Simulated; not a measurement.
System: tetragonally strained zincblende LiH, space group I-4m2, 2 atoms in the primitive cell, relaxed with r2SCAN; a = 3.034 Å, c = 4.333 Å (tetragonal axes). Starting point: PBE, built-in PAW set, no spin polarisation, no spin-orbit coupling, 6×6×6 k mesh, 420 eV cutoff, fixed occupations. Many-body step: G0W0 with empty bands 83, screening cutoff 150 eV and frequency treatment contour deformation.

In PBE the smallest gap over these k points is 4.26 eV, with direct gaps of 5.24 eV at N, 6.92 eV at (0.17, −0.33, −0.50) and 7.47 eV at Z.

Question: What does G0W0 give?

Answer: Over the k points that were corrected, the smallest gap goes from 4.26 eV in PBE ((0.17, −0.33, −0.50) to N) to 6.38 eV in G0W0 ((0.17, −0.33, −0.50) to N), a change of +2.12 eV (+50 %). Counted from the valence top, the lowest empty level moves by +2.12 eV at N, +2.22 eV at (0.17, −0.33, −0.50) and +2.22 eV at Z; over the 13 points that were corrected the shifts run from +2.12 to +2.22 eV: a spread of 0.10 eV on a mean of 2.20 eV, so one scissor shift describes this level well. Only two empty levels a point were corrected, so a higher one could drop under them. The quasiparticle weight (renormalisation factor) lies between 0.74 and 0.81 for the top filled and first empty levels.

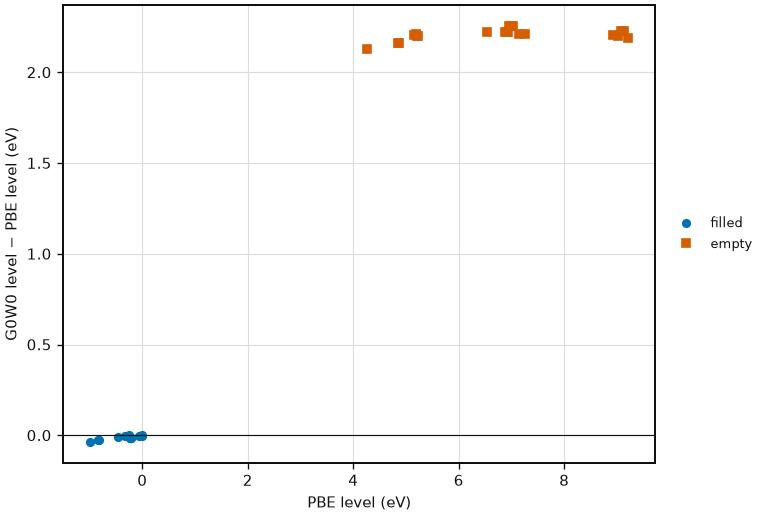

Change of each level from PBE to G0W0 against its PBE energy, both sets counted from their own valence top. Levels over 8 eV under the top or 5 eV above the conduction bottom aren't drawn.

| k point | PBE direct gap (eV) | G0W0 direct gap (eV) |
| --- | --- | --- |
| N | 5.24 | 7.40 |
| (0.17, −0.33, −0.50) | 6.92 | 9.14 |
| Z | 7.47 | 9.68 |

The k mesh is coarse (spacing up to 0.42 Å⁻¹), so the values aren't converged. The usual form of LiH is rocksalt. Bands, cutoffs and mesh are finite, so these values aren't at the basis limit.

The run behind this (2 atoms in its input) took 14 s on 4 threads of Arm Neoverse V2, with a peak memory of 0.32 GiB. Launch command: `dft run input.yaml --threads 4 --pin off --max-ram 4608MiB --backend cpu --events-out ev --progress --plain --runs-dir out`. The host was shared with other jobs. The program was a development build.
